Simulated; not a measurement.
## Geometry relaxation of Al

The run: geometry relaxation of Al (slab, 3 atoms in the cell). Method and program: DFT, PBE, all-electron LAPW, scalar-relativistic, no spin polarisation.

It belongs to a series of runs on one base structure; here: atoms relaxed, LAPW.

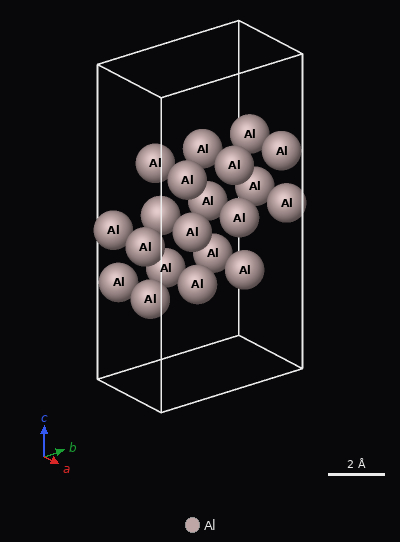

Fig. 1: The structure as given in the input (spheres-only view of the 2 × 3 repeat of the cell, with the vacuum cut short, seen slightly off an axis).

Input file:
```yaml
crystal:
  lattice:
    - [2.8574853682, 0.0, 0.0]
    - [-1.4287426841, 2.4746549198, 0.0]
    - [0.0, 0.0, 20.6663]
  atoms:
    - { symbol: Al, position: [0.1666666667, 0.3333333333, 0.3879043154] }
    - { symbol: Al, position: [0.5, 1.0, 0.5000000294] }
    - { symbol: Al, position: [0.8333333333, 0.6666666667, 0.6120956549] }
kpoints:
  mp_grid: { grid: [16, 16, 1] }
scf:
  occupations: { method: fermi_dirac, width: 0.08 }
hamiltonian:
  xc: pbe
  pseudopotentials: { kind: all_electron, lapw: { basis_error: 0.001 } }
output:
  forces: true
  stress: true
  eigenvalues: true
relax:
  f_tol: 0.01
  max_steps: 12
efield:
  axis: 3
  amplitude: 0
  dipole_correction: true
```

Machine: 1 thread of Arm Neoverse V1, 24 GiB of memory available, shared host.

Command:
```bash
dft run input.yaml --threads 1 --pin off --max-ram 3584MiB --backend cpu --events-out ev --progress --plain --runs-dir out
```

Output:
```
The last accepted step is kept in [file] (removed where the run ends without a failure and the disk answers)
LAPW: plane waves up to 6.209 Å⁻¹, error target 1.0e-3 eV per atom; small_component_spin mean_spin; Al in spheres of 1.379 Å, 11 of its electrons in bands, Dirac shells [] (how accurate: hamiltonian.pseudopotentials.lapw.basis_error, Limitations)
Engine: dft, aarch64-unknown-linux-gnu
Pseudopotentials: kind: all_electron
Pseudopotential: Al, LAPW, valence charge 11, lapw/all_electron/scalar/gaussian/Al, Koelling and Harmon's equation, gaussian nucleus
Functional definition: PBE
  parameter kappa = 0.804
  parameter beta = 0.06672455060314922
  exchange = pbe_x(kappa = kappa, mu = beta*pi^2/3)
  correlation = pbe_c(beta = beta)
Crystal: 3 atoms, lattice volume = 146.137 Å³
Basis set: ecut = 146.88251748007627 eV, 575 PW (Γ), exchange–correlation at level 2
Bands: 21, of which v1, the nominal top of the filled ones, is band 17 counted from 1 (16 counted from 0)
Symmetry: 6 space group operations
k-points: 30 of 256 (time reversal used)
Non-local potential: Al, projectors of the file, none
Initial density: superposition of atomic densities (neutral atoms: chi_scale 0, normalization atom)
Initial wavefunctions: plane waves of lowest kinetic energy (no species holds an atomic orbital)
Functional: x = pbe(κ = 0.804, μ = 0.2195149727645171), c = pbe(β = 0.06672455060314922)
iter 1 solved again at ethr=9.19e-3 eV; its pass at ethr=1.00e-1 eV (dr2=3.03e0 eV) is discarded
SCF iter   1: F=—  HF=-19822.442057 eV  |F-HF|=—  |Δ(HF+E_count)|=         —  Δρ=1.43e-2  dr2=3.05e0  ethr=9.19e-3  p=0.000 e·Å  D=1.24e-12 V/Å  ΔV_dip=-0.00 eV  dr2_dipole=2.06e-12  V_vac-E_F(+/−)=6.54/6.54 eV  ⟨swp⟩=2.3  Hψ=4650  notcnv=0
efield: sawtooth ramp at fractional position 0.9500 (placed from the atoms, in the widest stretch of the axis that holds none; the zero of the levels goes with the place), width 0.1000; the density the first Hamiltonian is built on has a dipole p = 0.000 e·Å; the dipole correction subtracts the counter field D = 9.68e-13 V/Å, which shifts the + side's vacuum level by -0.00 eV against the − side's; the planar-averaged density in the ramp window peaks in size at 5.9e-6 e/Å³
preconditioner: auto → LDOS  [metal: Δε(μ)=0.114 eV  Ē_g=7.471 eV  σ=0.080 eV  W_gap=0.33  n_scr=14 (ndim 8)  ℏωp=9.2 eV  f_vac=0.566  D(μ)=1.08/eV (n_scr^D=6)  β→1.0]
SCF iter   2: F=—  HF=-19821.975474 eV  |F-HF|=—  |Δ(HF+E_count)|=   4.67e-1  Δρ=9.26e-3  dr2=6.01e-1  ethr=9.19e-3  p=-0.000 e·Å  D=-8.17e-8 V/Å  ΔV_dip=0.00 eV  dr2_dipole=1.72e-12  V_vac-E_F(+/−)=3.38/3.38 eV  ⟨swp⟩=3.8  Hψ=2163  notcnv=0
iter 3 solved again at ethr=6.57e-5 eV; its pass at ethr=1.82e-3 eV (dr2=2.17e-2 eV) is discarded
SCF iter   3: F=—  HF=-19821.894279 eV  |F-HF|=—  |Δ(HF+E_count)|=   8.12e-2  Δρ=1.55e-3  dr2=2.17e-2  ethr=6.57e-5  p=-0.000 e·Å  D=-5.51e-8 V/Å  ΔV_dip=0.00 eV  dr2_dipole=9.04e-15  V_vac-E_F(+/−)=4.20/4.20 eV  ⟨swp⟩=2.0  Hψ=3387  notcnv=0
SCF iter   4: F=—  HF=-19821.891717 eV  |F-HF|=—  |Δ(HF+E_count)|=         —  Δρ=2.70e-4  dr2=9.84e-5  ethr=6.57e-5  p=-0.000 e·Å  D=-2.37e-8 V/Å  ΔV_dip=0.00 eV  dr2_dipole=2.46e-15  V_vac-E_F(+/−)=3.93/3.93 eV  ⟨swp⟩=3.0  Hψ=1971  notcnv=0
the basis was enlarged: its passes take 212.3 KiB over the memory plan, 1 of 1 planned eigensolver slots
SCF iter   5: F=—  HF=-19821.891803 eV  |F-HF|=—  |Δ(HF+E_count)|=   8.59e-5  Δρ=5.01e-5  dr2=3.67e-6  ethr=2.98e-7  p=-0.000 e·Å  D=-4.35e-8 V/Å  ΔV_dip=0.00 eV  dr2_dipole=3.48e-15  V_vac-E_F(+/−)=3.92/3.92 eV  ⟨swp⟩=3.0  Hψ=1877  notcnv=0
iter 6 did not close the SCF: its close was put off until two iterations running show no level that it waits for move by more than its bar (scf_convergence_deferred on its scf_iter line)
SCF iter   6: F=-19821.891803 eV  HF=-19821.891803 eV  |F-HF|=8.13e-8  |Δ(HF+E_count)|=   2.67e-7  Δρ=1.47e-5  dr2=6.74e-7  ethr=1.11e-8  p=-0.000 e·Å  D=-2.87e-8 V/Å  ΔV_dip=0.00 eV  dr2_dipole=5.73e-16  V_vac-E_F(+/−)=3.91/3.91 eV  ⟨swp⟩=3.0  Hψ=1852  notcnv=0
iter 7 did not close the SCF: its close was put off until two iterations running show no level that it waits for move by more than its bar (scf_convergence_deferred on its scf_iter line)
SCF iter   7: F=-19821.891804 eV  HF=-19821.891804 eV  |F-HF|=2.52e-8  |Δ(HF+E_count)|=   4.78e-7  Δρ=2.61e-6  dr2=1.31e-8  ethr=2.04e-9  p=-0.000 e·Å  D=-3.47e-8 V/Å  ΔV_dip=0.00 eV  dr2_dipole=1.21e-16  V_vac-E_F(+/−)=3.91/3.91 eV  ⟨swp⟩=3.0  Hψ=1886  notcnv=0
SCF iter   8: F=-19821.891804 eV  HF=-19821.891804 eV  |F-HF|=2.35e-9  |Δ(HF+E_count)|=   2.84e-8  Δρ=4.71e-7  dr2=3.11e-10  ethr=3.95e-11  p=-0.000 e·Å  D=-3.13e-8 V/Å  ΔV_dip=0.00 eV  dr2_dipole=5.92e-17  V_vac-E_F(+/−)=3.91/3.91 eV  ⟨swp⟩=3.0  Hψ=1856  notcnv=0
SCF 1 converged in 8 iterations: F = -19821.891804 eV  dr2 = 3.11e-10
relax step   1: F+E_penalty+E_count = -19821.89180390 eV  Δ(F+E_penalty+E_count) = +0.000e0 eV  max|allowed force component| = 2.775e-4 eV/Å  Δτ_max = 0.0000 Å  (8 SCF iters, dr2 threshold 2.50e-6 eV, accepted)
Initial density: handed on by an earlier stage of this run
Initial wavefunctions: those handed on with the density
iter 1 solved again at ethr=1.00e-12 eV; its pass at ethr=1.00e-1 eV (dr2=3.16e-10 eV) is discarded
SCF iter   1: F=—  HF=-19821.891804 eV  |F-HF|=—  |Δ(HF+E_count)|=         —  Δρ=4.59e-7  dr2=3.15e-10  ethr=1.00e-12 (applied; sched 1.00e-12)  p=-0.000 e·Å  D=-3.13e-8 V/Å  ΔV_dip=0.00 eV  dr2_dipole=5.93e-17  V_vac-E_F(+/−)=3.91/3.91 eV  ⟨swp⟩=2.0  Hψ=2522  notcnv=0
efield: sawtooth ramp at fractional position 0.9500 (handed on by an earlier solve), width 0.1000; the density the first Hamiltonian is built on has a dipole p = -0.000 e·Å; the dipole correction subtracts the counter field D = -3.13e-8 V/Å, which shifts the + side's vacuum level by +0.00 eV against the − side's; the planar-averaged density in the ramp window peaks in size at 1.5e-7 e/Å³
preconditioner: auto → LDOS  [metal: Δε(μ)=0.055 eV  Ē_g=6.990 eV  σ=0.080 eV  W_gap=0.17  n_scr=14 (ndim 8)  ℏωp=9.2 eV  f_vac=0.582  D(μ)=1.22/eV (n_scr^D=8)  β→1.0]
SCF iter   2: F=-19821.891804 eV  HF=-19821.891804 eV  |F-HF|=1.27e-10  |Δ(HF+E_count)|=   2.65e-9  Δρ=1.06e-7  dr2=3.39e-11  ethr=1.48e-12 (applied; sched 1.00e-12)  p=-0.000 e·Å  D=-3.40e-8 V/Å  ΔV_dip=0.00 eV  dr2_dipole=4.86e-17  V_vac-E_F(+/−)=3.91/3.91 eV  ⟨swp⟩=3.1  Hψ=1887  notcnv=0
SCF 2 converged in 2 iterations: F = -19821.891804 eV  dr2 = 3.39e-11
relax step   2: F+E_penalty+E_count = -19821.89180390 eV  Δ(F+E_penalty+E_count) = +1.346e-10 eV  max|allowed force component| = 2.703e-4 eV/Å  Δτ_max = 0.0000 Å  (2 SCF iters, accepted)
```

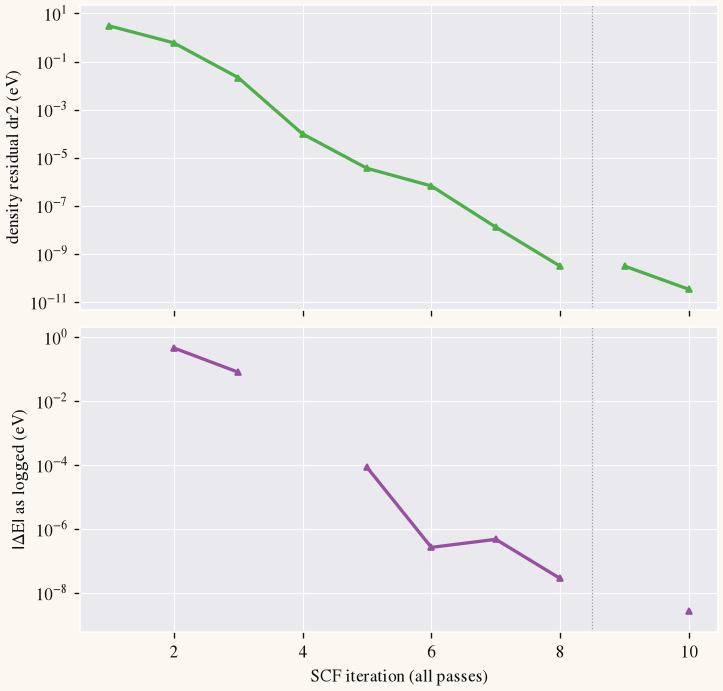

Fig. 2: Convergence of the self-consistent field: density residual dr2 and size of the energy change against the SCF iteration. The dotted lines part the SCF passes of the relaxation: geometry steps, rejected trials and re-solves on a re-selected basis. The passes take 8 and 2 iterations.

```
SCF converged after 2 iterations
Free energy (F): -19821.891804 eV
Harris-Foulkes:  -19821.891804 eV  (|F-HF|=1.27e-10)
Internal energy: -19821.866393 eV  (E = F + TS)
E sigma→0 (E₀):  -19821.879098 eV
Entropy (-TS):   -0.025411 eV (-8.470 meV/atom)
Fermi energy:    0.779534 eV
Dipole field:    D = -0.000000 V/Å  (p = -0.000000 e·Å, saw-weighted, corrected)
Work function:   Φ+ = 3.9127 eV   Φ− = 3.9127 eV
Levels:          The Fermi level and band energies are counted from a zero that moves with the ramp; work functions are not
--- Per-component energies (eV) ---
  E_band       = -1799.475233
  E_kinetic    = 19861.053666
  E_xc         = -1519.493102
  E_efield     = 0.000000  (sawtooth field / dipole correction)
  E_electrostatic = -38163.426957  (all electrons and nuclei)
  E_smearing   = -0.025411  (= −TS)
  E_closure    = 0.000000  (closes the sum)
  E_atoms      = -19811.348770  (free atoms, spherical and without spin; not in F)
  Σ components = -19821.891804   (vs F -19821.891804, Δ=0.00e0)
  Basis errors (estimates in eV, not in F): energy 3.7e-4 per atom: plane waves 3.4e-4 (2.0e-4 summed), levels above the bands 2.3e-21, relativity 3.1e-9, radial functions 2.5e-5, core shells 8.4e-13; eigenvalues (radial functions only) 4.4e-7; not estimated: angular momenta, meshes, grids; target (lapw.basis_error) 1.0e-3; muffin-tin radii Al 1.379 Å
--- Forces (eV/Å), atoms counted from 1 ---
  atom   1  Al    -0.00000000     0.00000000     0.00027028
  atom   2  Al     0.00000000    -0.00000000    -0.00000526
  atom   3  Al     0.00000000    -0.00000000    -0.00026502
  max |Σ_I F_I| component: 3.34e-10 eV/Å
--- Stress (GPa, compression-positive) ---
       -0.898260       0.000000       0.000000
        0.000000      -0.898260      -0.000000
        0.000000      -0.000000       0.001324
  P = ⅓ Tr σ = -0.5984 GPa (-5.984 kbar)
--- Band table (eV; the first three rows and the last of 30) ---
  k-point 0: bands = ["-102.6770", "-102.6770", "-102.5707", "-64.1659", "-64.1654", "-64.1224", "-64.1224", "-64.1224", "-64.1224", "-64.0302", "-64.0275", "-64.0275", "-9.7647", "-8.0689", "-5.4016", "-2.2906", "1.2402", "3.7222", "4.4871", "5.6927", "5.7222"]
  k-point 1: bands = ["-102.6770", "-102.6769", "-102.5706", "-64.1658", "-64.1653", "-64.1230", "-64.1230", "-64.1226", "-64.1226", "-64.0301", "-64.0281", "-64.0277", "-9.6705", "-7.9755", "-5.3084", "-2.2019", "1.3287", "3.8133", "4.5816", "5.7858", "5.8118"]
  k-point 2: bands = ["-102.6768", "-102.6767", "-102.5704", "-64.1655", "-64.1651", "-64.1249", "-64.1249", "-64.1230", "-64.1230", "-64.0300", "-64.0299", "-64.0281", "-9.3883", "-7.6956", "-5.0295", "-1.9360", "1.5920", "4.0831", "4.8642", "6.0568", "6.0742"]
  k-point 29: bands = ["-102.6750", "-102.6750", "-102.5687", "-64.1634", "-64.1634", "-64.1353", "-64.1352", "-64.1333", "-64.1332", "-64.0404", "-64.0383", "-64.0283", "-2.8861", "-1.4975", "-1.4629", "-1.3430", "0.0171", "0.3338", "1.7187", "2.8514", "3.1571"]
--- Relaxed structure (2 steps of the walk, 2 accepted, 0 SCFs on fresh bases) ---
  F+E_penalty+E_count = -19821.89180390 eV   max|allowed force component| = 2.703e-4 eV/Å
  atoms:
    - { symbol: Al, position: [0.16666666666666669, 0.3333333333333333, 0.3879043154] }
    - { symbol: Al, position: [0.5000000000000001, 1.0000000000000002, 0.5000000294] }
    - { symbol: Al, position: [0.8333333333333335, 0.6666666666666666, 0.6120956549] }
```

Trajectory as extended XYZ (Å, eV, eV/Å), 2 frames, from step=1 to step=2:
```
3
Lattice="2.8575 0.0000 0.0000 -1.4287 2.4747 0.0000 0.0000 0.0000 20.6663" Properties=species:S:1:pos:R:3:forces:R:3 step=1 energy=-19821.89180
Al    0.0000    0.8249    8.0165    0.0000   0.0000   0.0003
Al    0.0000    2.4747   10.3332    0.0000   0.0000   0.0000
Al    1.4287    1.6498   12.6498    0.0000   0.0000  -0.0003
3
Lattice="2.8575 0.0000 0.0000 -1.4287 2.4747 0.0000 0.0000 0.0000 20.6663" Properties=species:S:1:pos:R:3:forces:R:3 step=2 energy=-19821.89180
Al    0.0000    0.8249    8.0165    0.0000   0.0000   0.0003
Al    0.0000    2.4747   10.3332    0.0000   0.0000   0.0000
Al    1.4287    1.6498   12.6498    0.0000   0.0000  -0.0003
```

Results in brief:

- outcome: converged
- electrons in bands: 33
- free energy: −19821.8918 eV
- Fermi energy: 0.780 eV
- final volume: 146.14 Å³
- largest force (length of the vector) at the end: under 0.001 eV/Å
- wall time: 23 s
- peak memory: 0.29 GiB
